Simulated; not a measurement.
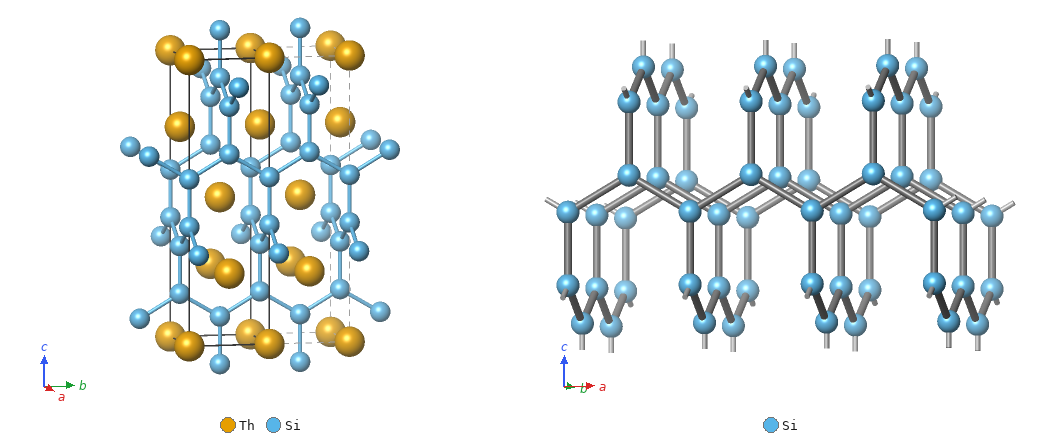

Left: the structure. Right: its underlying net. Nodes are coloured by element. Short stubs are edges that leave the cut-out.

The compound is ThSi₂ (space group I4_1/amd, No. 141), taken as the end point of a relaxation in a fixed cell with DFT PBEsol, scalar-relativistic, plane waves, PAW.

Bonds are taken as Si–Si below 2.7 Å; Th is left out of the net, as the electropositive filling of the structure. Simplification: prune 0- and 1-connected atoms, fold 2-connected ones into links.

The result is a uninodal 3-connected, three-periodic net: Si is a 3-connected node. It is the ths net, known from the silicon net of alpha-ThSi2. It is a single net, without interpenetration.

```
node  links  point symbol           coordination sequence
  Si      3          10^3  3 6 12 24 38 56 77 102 129 160
```

Run time: a run of the PBEsol relaxation behind this (6 atoms in its input) needed 9.7 s on 4 threads of Intel Xeon Platinum 8559C (Emerald Rapids), with a peak memory of 0.69 GiB. The host was shared, and the program was a development build.
